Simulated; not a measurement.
C: geometry relaxation

The run: geometry relaxation of C (Im-3m, 1 atom in the cell). Method and program: DFT, LDA, PAW with the program's default frozen-core files, scalar-relativistic, no spin polarisation.

The structure was built on a prototype by a generator; it need not be a known phase. It belongs to a series of runs on one base structure; here: cell relaxed at zero pressure. Figures and captions count atoms from 1; the log counts them from 0 in places.

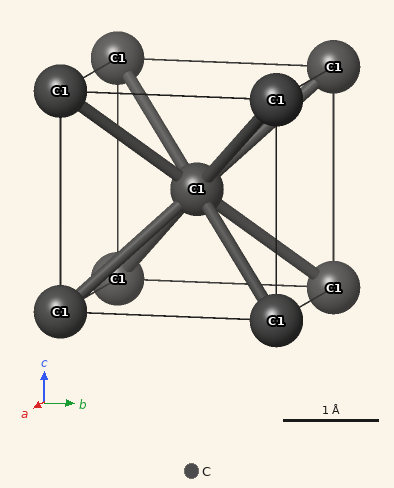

Figure 1. The structure as given in the input (ball-and-stick view of the cell 2 times as large as that of the calculation, set on its symmetry axes, seen slightly off an axis; atoms are numbered from 1 in the order of the input). An atom can appear more than once, as a periodic image. Near neighbours in the periodic cell (some may lie outside the picture): C has 8 C at 2.04 Å.

**Results in brief**

```json
{"quantity": "outcome", "value": "converged"}
{"quantity": "space group (tolerance 0.01 Å)", "value": "Im-3m (229)"}
{"quantity": "electrons treated", "value": "4"}
{"quantity": "free energy", "value": "−238.6396 eV"}
{"quantity": "Fermi energy", "value": "12.341 eV"}
{"quantity": "pressure", "value": "0.00 GPa"}
{"quantity": "final volume", "value": "6.30 Å³"}
{"quantity": "largest force (length of the vector) at the end", "value": "under 0.001 eV/Å"}
{"quantity": "final cell", "value": "a = 2.015 Å, b = 2.015 Å, c = 2.015 Å, α = 109.47°, β = 109.47°, γ = 109.47°"}
{"quantity": "hardware", "value": "1 thread of Arm Neoverse V2, 112 GiB of memory available, shared host"}
{"quantity": "wall time", "value": "5.2 s"}
{"quantity": "peak memory", "value": "0.26 GiB"}
```

**Input file**
```yaml
crystal:
  lattice:
    - [-1.1756673439, 1.1756673439, 1.1756673439]
    - [1.1756673439, -1.1756673439, 1.1756673439]
    - [1.1756673439, 1.1756673439, -1.1756673439]
  atoms:
    - { symbol: C, position: [0.0, 0.0, 0.0] }
kpoints:
  mp_grid: { grid: [22, 22, 22] }
scf:
  occupations: { method: fermi_dirac, width: 0.1 }
hamiltonian:
  xc: lda
  pseudopotentials: { kind: paw }
output:
  forces: true
  stress: true
relax:
  f_tol: 0.005
  max_steps: 40
  cell: {}
```

Launch command:
```bash
dft run input.yaml --threads 1 --pin off --max-ram 2048MiB --backend cpu --events-out ev --progress --plain --runs-dir out
```

**What the program printed**
```
Engine: dft, aarch64-unknown-linux-gnu
Pseudopotentials: kind: paw
Pseudopotential: C, paw, valence charge 4, recommended cutoff 420 eV (normal), C.paw
Functional definition: SPW92
  exchange = slater_x
  correlation = pw_c
Crystal: 1 atoms, lattice volume = 6.500 Å³
Basis set: ecut = 420 eV, 135 PW (Γ)
Bands: 6, of which v1, the nominal top of the filled ones, is band 2 counted from 1 (1 counted from 0)
Symmetry: 48 space group operations
Space group: Im-3m (ITA 229), of the structure as read, at distance tolerance 1.9e-5 Å
k-points: 328 of 10648
Non-local potential: C, projectors of the file, l = 0: 2, l = 1: 2, l = 2: 1
PAW form: soft (Blöchl's): semilocal exchange-correlation on the pseudo side does not see the compensation charge
PAW frozen core: C, regenerated for the run's functional, and the local potential with it (the file was generated under x = pbe(κ = 0.804, μ = 0.2195149727645171), c = pbe(β = 0.06672455060314922))
PAW one-centre angular grid: C, 110 points (default); XC on 64 Gauss nodes
Initial density: superposition of atomic densities (neutral atoms: chi_scale 0, normalization atom), corrected by the library's trained network
Initial wavefunctions: pseudopotential atomic-orbital guess
Functional: x = slater, c = lda
SCF iter   1: F=—  HF=-238.635655 eV  |F-HF|=—  |Δ(HF+E_count)|=         —  Δρ=3.57e-3  dr2=1.88e-4  ethr=1.77e-3  ⟨swp⟩=5.0  Hψ=15135  notcnv=0
preconditioner: auto → none  [metal: Δε(μ)=0.024 eV  Ē_g=21.890 eV  σ=0.100 eV  W_gap=0.06  n_scr=0 (ndim 8)  ℏωp=29.1 eV  f_vac=0.000  D(μ)=0.36/eV (n_scr^D=0)]
SCF iter   2: F=—  HF=-238.635464 eV  |F-HF|=—  |Δ(HF+E_count)|=   1.91e-4  Δρ=1.97e-3  dr2=7.20e-5  ethr=4.69e-6  ⟨swp⟩=1.1  Hψ=4632  notcnv=0
SCF iter   3: F=—  HF=-238.635463 eV  |F-HF|=—  |Δ(HF+E_count)|=   7.83e-7  Δρ=6.10e-4  dr2=1.47e-5  ethr=1.80e-6  ⟨swp⟩=2.0  Hψ=2563  notcnv=0
SCF iter   4: F=—  HF=-238.635458 eV  |F-HF|=—  |Δ(HF+E_count)|=   5.23e-6  Δρ=2.23e-4  dr2=2.00e-6  ethr=3.66e-7  ⟨swp⟩=1.1  Hψ=1987  notcnv=0
iter 5 did not close the SCF: its close was put off for the readings that it lacked (scf_convergence_deferred on its scf_iter line)
SCF iter   5: F=-238.635457 eV  HF=-238.635457 eV  |F-HF|=6.35e-9  |Δ(HF+E_count)|=   8.58e-7  Δρ=1.71e-5  dr2=1.17e-8  ethr=5.00e-8  ⟨swp⟩=2.0  Hψ=2554  notcnv=0
SCF iter   6: F=-238.635457 eV  HF=-238.635457 eV  |F-HF|=1.36e-11  |Δ(HF+E_count)|=   4.80e-9  Δρ=8.54e-7  dr2=2.74e-11  ethr=2.91e-10  ⟨swp⟩=1.0  Hψ=5482  notcnv=0
SCF 1 converged in 6 iterations: F = -238.635457 eV  dr2 = 2.74e-11
  greatest PAW one-centre occupation: 0.720 electrons in one spin orbital (limit 2), on the C atom at site 0 (counted from 0), in its partial waves of l = 0
relax step   1: F+E_penalty+E_count = -238.63545711 eV  Δ(F+E_penalty+E_count) = +0.000e0 eV  max|allowed force component| = 0.000e0 eV/Å  Δτ_max = 0.0000 Å  P = -6.509 GPa  Ω = 6.500 Å³  (6 SCF iters, dr2 threshold 1.00e-7 eV, accepted)
Crystal: 1 atoms, lattice volume = 6.400 Å³
Initial density: handed on by an earlier stage of this run
Initial wavefunctions: those handed on with the density
iter 1 solved again at ethr=1.15e-6 eV; its pass at ethr=3.10e-3 eV (dr2=4.61e-5 eV) is discarded
SCF iter   1: F=—  HF=-238.638983 eV  |F-HF|=—  |Δ(HF+E_count)|=         —  Δρ=1.12e-3  dr2=4.57e-5  ethr=1.15e-6  ⟨swp⟩=1.0  Hψ=17968  notcnv=0
preconditioner: auto → none  [metal: Δε(μ)=0.027 eV  Ē_g=22.100 eV  σ=0.100 eV  W_gap=0.07  n_scr=0 (ndim 8)  ℏωp=29.4 eV  f_vac=0.000  D(μ)=0.35/eV (n_scr^D=0)]
SCF iter   2: F=—  HF=-238.638975 eV  |F-HF|=—  |Δ(HF+E_count)|=   8.19e-6  Δρ=4.36e-4  dr2=6.57e-6  ethr=1.14e-6  ⟨swp⟩=1.1  Hψ=2050  notcnv=0
SCF iter   3: F=-238.638975 eV  HF=-238.638975 eV  |F-HF|=4.57e-8  |Δ(HF+E_count)|=   2.69e-7  Δρ=3.86e-5  dr2=2.74e-8  ethr=2.50e-9  ⟨swp⟩=2.1  Hψ=6262  notcnv=0
SCF 2 converged in 3 iterations: F = -238.638975 eV  dr2 = 2.74e-8
relax step   2: F+E_penalty+E_count = -238.63897486 eV  Δ(F+E_penalty+E_count) = -3.518e-3 eV  max|allowed force component| = 0.000e0 eV/Å  Δτ_max = 0.0000 Å  P = -3.278 GPa  Ω = 6.400 Å³  energy of the carried Pulay correction = +4.613e-4 eV  (3 SCF iters, dr2 threshold 1.00e-7 eV, accepted)
Crystal: 1 atoms, lattice volume = 6.302 Å³
iter 1 solved again at ethr=1.20e-6 eV; its pass at ethr=3.10e-3 eV (dr2=4.81e-5 eV) is discarded
SCF iter   1: F=—  HF=-238.640409 eV  |F-HF|=—  |Δ(HF+E_count)|=         —  Δρ=1.16e-3  dr2=4.77e-5  ethr=1.20e-6  ⟨swp⟩=1.0  Hψ=17999  notcnv=0
preconditioner: auto → none  [metal: Δε(μ)=0.003 eV  Ē_g=22.313 eV  σ=0.100 eV  W_gap=0.01  n_scr=0 (ndim 8)  ℏωp=29.6 eV  f_vac=0.000  D(μ)=0.34/eV (n_scr^D=0)]
SCF iter   2: F=—  HF=-238.640402 eV  |F-HF|=—  |Δ(HF+E_count)|=   7.34e-6  Δρ=4.57e-4  dr2=6.98e-6  ethr=1.19e-6  ⟨swp⟩=1.1  Hψ=2020  notcnv=0
SCF iter   3: F=-238.640402 eV  HF=-238.640402 eV  |F-HF|=4.93e-8  |Δ(HF+E_count)|=   5.89e-7  Δρ=4.02e-5  dr2=2.92e-8  ethr=2.50e-9  ⟨swp⟩=2.1  Hψ=6261  notcnv=0
SCF 3 converged in 3 iterations: F = -238.640402 eV  dr2 = 2.92e-8
  greatest PAW one-centre occupation: 0.719 electrons in one spin orbital (limit 2), on the C atom at site 0 (counted from 0), in its partial waves of l = 0
relax step   3: F+E_penalty+E_count = -238.64040238 eV  Δ(F+E_penalty+E_count) = -1.428e-3 eV  max|allowed force component| = 0.000e0 eV/Å  Δτ_max = 0.0000 Å  P = +0.167 GPa  Ω = 6.302 Å³  energy of the carried Pulay correction = +9.221e-4 eV  (3 SCF iters, dr2 threshold 1.00e-7 eV, accepted)
Crystal: 1 atoms, lattice volume = 6.307 Å³
iter 1 solved again at ethr=3.03e-9 eV; its pass at ethr=3.10e-3 eV (dr2=1.21e-7 eV) is discarded
SCF iter   1: F=—  HF=-238.640383 eV  |F-HF|=—  |Δ(HF+E_count)|=         —  Δρ=5.94e-5  dr2=1.20e-7  ethr=3.03e-9  ⟨swp⟩=1.0  Hψ=17301  notcnv=0
preconditioner: auto → none  [metal: Δε(μ)=0.002 eV  Ē_g=22.302 eV  σ=0.100 eV  W_gap=0.01  n_scr=0 (ndim 8)  ℏωp=29.6 eV  f_vac=0.000  D(μ)=0.34/eV (n_scr^D=0)]
SCF iter   2: F=-238.640382 eV  HF=-238.640383 eV  |F-HF|=8.02e-9  |Δ(HF+E_count)|=   4.66e-8  Δρ=2.18e-5  dr2=1.55e-8  ethr=1.75e-9  ⟨swp⟩=2.0  Hψ=5953  notcnv=0
SCF 4 converged in 2 iterations: F = -238.640382 eV  dr2 = 1.55e-8
relax step   4: F+E_penalty+E_count = -238.64038250 eV  Δ(F+E_penalty+E_count) = +1.988e-5 eV  max|allowed force component| = 0.000e0 eV/Å  Δτ_max = 0.0000 Å  P = -0.005 GPa  Ω = 6.307 Å³  energy of the carried Pulay correction = +8.999e-4 eV  (2 SCF iters, dr2 threshold 6.99e-8 eV, accepted)
Initial wavefunctions: pseudopotential atomic-orbital guess (no wavefunctions were taken with the density)
iter 1 solved again at ethr=7.53e-8 eV; its pass at ethr=3.10e-3 eV (dr2=3.01e-6 eV) is discarded
SCF iter   1: F=—  HF=-238.639604 eV  |F-HF|=—  |Δ(HF+E_count)|=         —  Δρ=1.54e-4  dr2=2.71e-7  ethr=7.53e-8  ⟨swp⟩=2.1  Hψ=20386  notcnv=0
preconditioner: auto → none  [metal: Δε(μ)=0.003 eV  Ē_g=22.303 eV  σ=0.100 eV  W_gap=0.01  n_scr=0 (ndim 8)  ℏωp=29.6 eV  f_vac=0.000  D(μ)=0.34/eV (n_scr^D=0)]
SCF iter   2: F=—  HF=-238.639604 eV  |F-HF|=—  |Δ(HF+E_count)|=   6.26e-8  Δρ=7.33e-5  dr2=4.89e-8  ethr=6.77e-9  ⟨swp⟩=1.3  Hψ=2148  notcnv=0
SCF iter   3: F=—  HF=-238.639604 eV  |F-HF|=—  |Δ(HF+E_count)|=   2.70e-8  Δρ=7.16e-6  dr2=4.15e-10  ethr=1.22e-9  ⟨swp⟩=2.0  Hψ=2587  notcnv=0
SCF iter   4: F=-238.639604 eV  HF=-238.639604 eV  |F-HF|=4.83e-13  |Δ(HF+E_count)|=  4.51e-10  Δρ=1.98e-7  dr2=1.06e-12  ethr=1.00e-12  ⟨swp⟩=3.1  Hψ=6336  notcnv=0
SCF 5 converged in 4 iterations: F = -238.639604 eV  dr2 = 1.06e-12
relax step   5: F+E_penalty+E_count = -238.63960379 eV  Δ(F+E_penalty+E_count) = +7.787e-4 eV  max|allowed force component| = 0.000e0 eV/Å  Δτ_max = 0.0000 Å  P = -0.186 GPa  Ω = 6.307 Å³  stress off target by 1.86e-1 GPa  SCF on the basis re-selected at this cell (its energy is not comparable with the rows above)  (4 SCF iters)
basis re-selected at this cell: Δ(F+E_penalty+E_count) = +7.787e-4 eV, ΔP = -0.181 GPa vs the last step (what re-selecting the basis moved, of the pressure what is left beyond the Pulay correction that the steps carried, after the strain that the cell walked since its last selection, with what the two solves' SCF thresholds leave and, on support functions, any second-order correction that the steps lacked; it is no measure of the basis error at this ecutwfc). This SCF's stress stands 1.86e-1 GPa from its target on what of the cell is left free (relax.cell.stress_tol is 5.00e-2 GPa) and its largest allowed force component is 0.00e0 eV/Å (relax.f_tol is 5.00e-3 eV/Å): not within both, so this SCF does not close the relaxation
iter 1 solved again at ethr=3.39e-9 eV; its pass at ethr=3.10e-3 eV (dr2=1.36e-7 eV) is discarded
SCF iter   1: F=—  HF=-238.639630 eV  |F-HF|=—  |Δ(HF+E_count)|=         —  Δρ=6.08e-5  dr2=1.34e-7  ethr=3.39e-9  ⟨swp⟩=1.0  Hψ=17296  notcnv=0
preconditioner: auto → none  [metal: Δε(μ)=0.004 eV  Ē_g=22.314 eV  σ=0.100 eV  W_gap=0.01  n_scr=0 (ndim 8)  ℏωp=29.6 eV  f_vac=0.000  D(μ)=0.34/eV (n_scr^D=0)]
SCF iter   2: F=-238.639630 eV  HF=-238.639630 eV  |F-HF|=1.48e-9  |Δ(HF+E_count)|=   2.51e-8  Δρ=2.38e-5  dr2=1.93e-8  ethr=2.16e-9  ⟨swp⟩=2.0  Hψ=5637  notcnv=0
SCF 6 converged in 2 iterations: F = -238.639630 eV  dr2 = 1.93e-8
relax step   6: F+E_penalty+E_count = -238.63963028 eV  Δ(F+E_penalty+E_count) = -2.649e-5 eV  max|allowed force component| = 0.000e0 eV/Å  Δτ_max = 0.0000 Å  P = -0.003 GPa  Ω = 6.302 Å³  energy of the carried Pulay correction = +2.350e-5 eV  (2 SCF iters, dr2 threshold 8.65e-8 eV, accepted)
iter 1 solved again at ethr=1.05e-7 eV; its pass at ethr=3.10e-3 eV (dr2=4.19e-6 eV) is discarded
SCF iter   1: F=—  HF=-238.639609 eV  |F-HF|=—  |Δ(HF+E_count)|=         —  Δρ=2.28e-5  dr2=1.79e-8  ethr=1.05e-7  ⟨swp⟩=2.0  Hψ=20358  notcnv=0
SCF iter   2: F=—  HF=-238.639609 eV  |F-HF|=—  |Δ(HF+E_count)|=   2.93e-8  Δρ=9.59e-6  dr2=2.89e-9  ethr=4.47e-10  ⟨swp⟩=1.4  Hψ=2115  notcnv=0
SCF iter   3: F=—  HF=-238.639609 eV  |F-HF|=—  |Δ(HF+E_count)|=  8.45e-10  Δρ=7.90e-7  dr2=1.16e-11  ethr=7.23e-11  ⟨swp⟩=1.9  Hψ=2471  notcnv=0
SCF iter   4: F=-238.639609 eV  HF=-238.639609 eV  |F-HF|=5.68e-14  |Δ(HF+E_count)|=  1.76e-11  Δρ=2.62e-8  dr2=2.01e-14  ethr=1.00e-12  ⟨swp⟩=3.9  Hψ=4950  notcnv=0
SCF 7 converged in 4 iterations: F = -238.639609 eV  dr2 = 2.01e-14
relax step   7: F+E_penalty+E_count = -238.63960861 eV  Δ(F+E_penalty+E_count) = +2.166e-5 eV  max|allowed force component| = 0.000e0 eV/Å  Δτ_max = 0.0000 Å  P = -0.005 GPa  Ω = 6.302 Å³  stress off target by 4.99e-3 GPa  SCF on the basis re-selected at this cell (its energy is not comparable with the rows above)  (4 SCF iters)
```

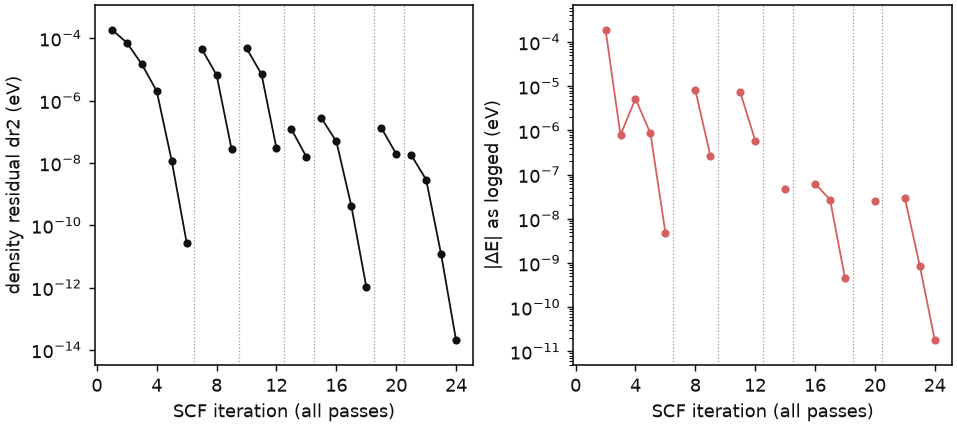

Figure 2. Convergence of the self-consistent field: density residual dr2 and size of the energy change against the SCF iteration. The dotted lines part the SCF passes of the relaxation: geometry steps, rejected trials and re-solves on a re-selected basis. The 7 passes take 2 to 6 iterations each, 24 in all.

```
basis re-selected at this cell: Δ(F+E_penalty+E_count) = +2.166e-5 eV, ΔP = -0.002 GPa vs the last step (what re-selecting the basis moved, of the pressure what is left beyond the Pulay correction that the steps carried, after the strain that the cell walked since its last selection, with what the two solves' SCF thresholds leave and, on support functions, any second-order correction that the steps lacked; it is no measure of the basis error at this ecutwfc). This SCF's stress stands 4.99e-3 GPa from its target on what of the cell is left free (relax.cell.stress_tol is 5.00e-2 GPa) and its largest allowed force component is 0.00e0 eV/Å (relax.f_tol is 5.00e-3 eV/Å): within both
SCF converged after 4 iterations
Free energy (F): -238.639609 eV
Harris-Foulkes:  -238.639609 eV  (|F-HF|=5.68e-14)
Internal energy: -238.628220 eV  (E = F + TS)
E sigma→0 (E₀):  -238.633914 eV
Entropy (-TS):   -0.011389 eV (-11.389 meV/atom)
Fermi energy:    12.340737 eV
--- Per-component energies (eV) ---
  E_band       = 19.322555
  E_kinetic    = 81.107398
  E_local      = -36.607674  (includes V_loc(G=0)·N_el)
  E_nonlocal   = 29.027233
  E_hartree    = 4.427574
  E_xc         = -46.724588
  E_vxc        = -57.998679  (∫ρ·V_xc dr)
  E_paw        = -89.779056  (= ΣΔE_a)
  E_vpaw       = -5.060874  (= ΣTr[D̂ρ^β])
  E_aug_tail   = 0.000003  (compensation charges beyond the density's cutoff)
  E_ewald      = -180.141941
  E_core_change = 0.062833  (= ΣΔE_core)
  E_smearing   = -0.011389  (= −TS)
  E_closure    = 0.000000  (closes the sum)
  Σ components = -238.639609   (vs F -238.639609, Δ=0.00e0)
--- Forces (eV/Å), atoms counted from 1 ---
  atom   1  C      0.00000000    -0.00000000     0.00000000
  max |Σ_I F_I| component: 7.70e-33 eV/Å
--- Stress (GPa, compression-positive) ---
       -0.004993      -0.000000      -0.000000
        0.000000      -0.004993      -0.000000
       -0.000000      -0.000000      -0.004993
  P = ⅓ Tr σ = -0.0050 GPa (-0.050 kbar)
--- Relaxed structure (5 steps of the walk, 5 accepted, 2 SCFs on fresh bases) ---
  F+E_penalty+E_count = -238.63960861 eV   max|allowed force component| = 0.000e0 eV/Å   (the final SCF, on the basis selected at the relaxed cell)
  cell:  # Å, volume = 6.3020 Å³
    - [-1.1636084551930435, 1.1636084551930435, 1.1636084551930435]
    - [1.1636084551930435, -1.1636084551930435, 1.1636084551930435]
    - [1.1636084551930435, 1.1636084551930435, -1.1636084551930435]
  atoms:
    - { symbol: C, position: [0.0, 0.0, 0.0] }
```

**Trajectory as extended XYZ (Å, eV, eV/Å), 7 frames, from step=1 to step=7**
```
1
Lattice="-1.1757 1.1757 1.1757 1.1757 -1.1757 1.1757 1.1757 1.1757 -1.1757" Properties=species:S:1:pos:R:3:forces:R:3 step=1 energy=-238.63546 pressure_GPa=-6.51
C     0.0000    0.0000    0.0000    0.0000   0.0000   0.0000
1
Lattice="-1.1696 1.1696 1.1696 1.1696 -1.1696 1.1696 1.1696 1.1696 -1.1696" Properties=species:S:1:pos:R:3:forces:R:3 step=2 energy=-238.63897 pressure_GPa=-3.28
C     0.0000    0.0000    0.0000    0.0000   0.0000   0.0000
1
Lattice="-1.1636 1.1636 1.1636 1.1636 -1.1636 1.1636 1.1636 1.1636 -1.1636" Properties=species:S:1:pos:R:3:forces:R:3 step=3 energy=-238.64040 pressure_GPa=0.17
C     0.0000    0.0000    0.0000    0.0000   0.0000   0.0000
1
Lattice="-1.1639 1.1639 1.1639 1.1639 -1.1639 1.1639 1.1639 1.1639 -1.1639" Properties=species:S:1:pos:R:3:forces:R:3 step=4 energy=-238.64038 pressure_GPa=-0.00
C     0.0000    0.0000    0.0000    0.0000   0.0000   0.0000
1
Lattice="-1.1639 1.1639 1.1639 1.1639 -1.1639 1.1639 1.1639 1.1639 -1.1639" Properties=species:S:1:pos:R:3:forces:R:3 step=5 energy=-238.63960 pressure_GPa=-0.19
C     0.0000    0.0000    0.0000    0.0000   0.0000   0.0000
1
Lattice="-1.1636 1.1636 1.1636 1.1636 -1.1636 1.1636 1.1636 1.1636 -1.1636" Properties=species:S:1:pos:R:3:forces:R:3 step=6 energy=-238.63963 pressure_GPa=-0.00
C     0.0000    0.0000    0.0000    0.0000   0.0000   0.0000
1
Lattice="-1.1636 1.1636 1.1636 1.1636 -1.1636 1.1636 1.1636 1.1636 -1.1636" Properties=species:S:1:pos:R:3:forces:R:3 step=7 energy=-238.63961 pressure_GPa=-0.00
C     0.0000    0.0000    0.0000    0.0000   0.0000   0.0000
```
